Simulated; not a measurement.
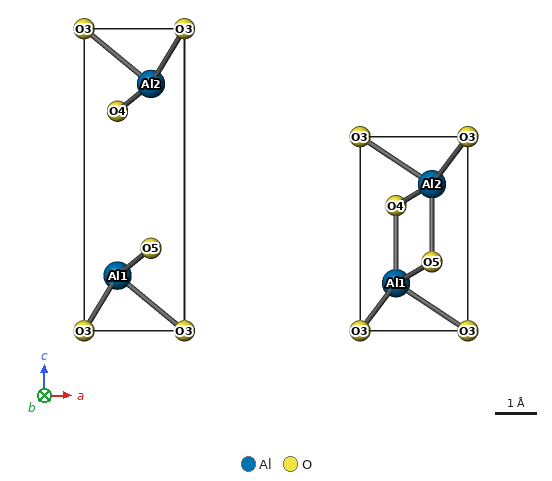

Two geometries of crystalline Al₂O₃ (built on the A-type La2O3 type), drawn at one scale. One is the start of a relaxation, the other its converged end. The picture is a ball-and-stick view of the cell of the calculation, seen along the b axis.

Level of theory: DFT, PBE, plane waves, PAW. Settings: plane-wave cutoff 420 eV; k-point mesh 12 × 12 × 6; occupations fermi dirac; smearing width 0.02 eV; no spin polarisation; cell and atoms relaxed; force threshold 0.005 eV/Å.

**Which one is relaxed?**

The left one is the relaxed one. Over 29 accepted moves (38 points after the start) the energy falls by 1.995 eV per cell of the calculation. Largest force component: 2.2 eV/Å at the start, 0.00058 eV/Å at the end. The pressure goes from 20.52 to 0.03 GPa. The line search rejected the trial step at point 23 of the run, counted from 0. The SCF was repeated 8 times at an unchanged geometry on a basis and grid sized afresh for the cell, which shifted the energy by 0.314 eV per cell of the calculation at most. The largest moves relative to the cell, 0.62 Å, are those of O4 and O5. O4 goes along +c. Largest moves by element: O 0.62 Å, Al 0.47 Å. Cell: a = b 3.102 → 2.888 Å (−6.9 %), c 4.839 → 7.530 Å (+55.6 %). Volume +34.9 %. Near-neighbour distances that change, for instance: Al1–O4 1.936 → 4.097 Å, Al1–O5 1.868 → 1.801 Å, Al1–O3 2.148 → 2.162 Å. Near contacts open, among them: Al1–O4 (1.94 → 4.10 Å), Al2–O5 (1.94 → 4.10 Å). Among the angles between lasting bonds that change: Al1–O3–Al2 87.5° → 96.2°, Al1–O3–Al1 92.5° → 83.8°, O3–Al1–O3 92.5° → 83.8°. The space group stays P-3m1 (No. 164).

The PBE relaxation behind this (5 atoms in its input) took 50 s (wall time) on 2 threads of AMD EPYC 7R13 (Zen 3), with a peak memory of 0.54 GiB. Command: `dft run input.yaml --threads 2 --pin off --max-ram 28569MiB --backend cpu --events-out ev --progress --plain --runs-dir out`. The host was shared with other jobs. The program was a development build.
